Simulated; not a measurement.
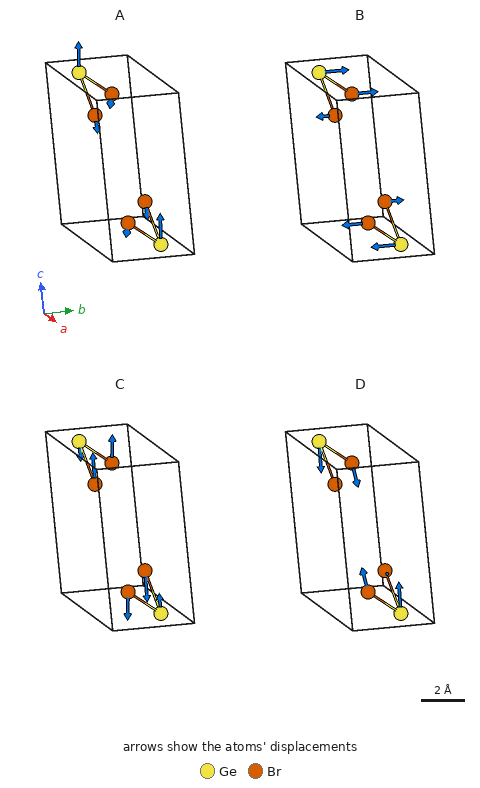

Four optical modes of crystalline GeBr2 (a generated structure) at the zone centre, in no order. The blue arrows are the displacements of the atoms (eigenvector over the root of the mass), of arbitrary overall length and sign. A ball-and-stick model of the cell of the calculation, seen slightly off an axis.

Method: DFT PBE, scalar-relativistic, plane waves, PAW. Settings: plane-wave cutoff 420 eV; k-point mesh 4 × 8 × 4; occupations fixed; no spin polarisation.

Frequencies are those without the non-analytic (LO–TO) term.

Rank the modes by frequency, softest first.

Answer. D (41 cm⁻¹), B (56 cm⁻¹), C (132 cm⁻¹), A (195 cm⁻¹). D, A_g: Atoms of one kind move against one another, with no net shift of any sublattice; the kinetic energy is shared as Ge 56 %, Br 44 %. B, B_g: All motion is along b; atoms of one kind move against one another, with no net shift of any sublattice; it mainly bends the Br–Ge bonds; the kinetic energy is shared as Br 54 %, Ge 46 %. C, A_g: Atoms of one kind move against one another, with no net shift of any sublattice; the kinetic energy is shared as Br 87 %, Ge 13 %. A, B_u: The kinetic energy is shared as Ge 65 %, Br 35 %.

Limits of the set-up: without a dispersion correction the spacing of layers or molecules that only dispersion holds together is unreliable.

Timing: a run of the PBE phonon calculation behind this took 5.8 min on 4 threads of Arm Neoverse V2, with a peak memory of 2.4 GiB. Command: `dft run input.yaml --threads 4 --pin off --max-ram 8192MiB --backend cpu --events-out ev --progress --plain --runs-dir out`. The host was shared, and the program was a development build.
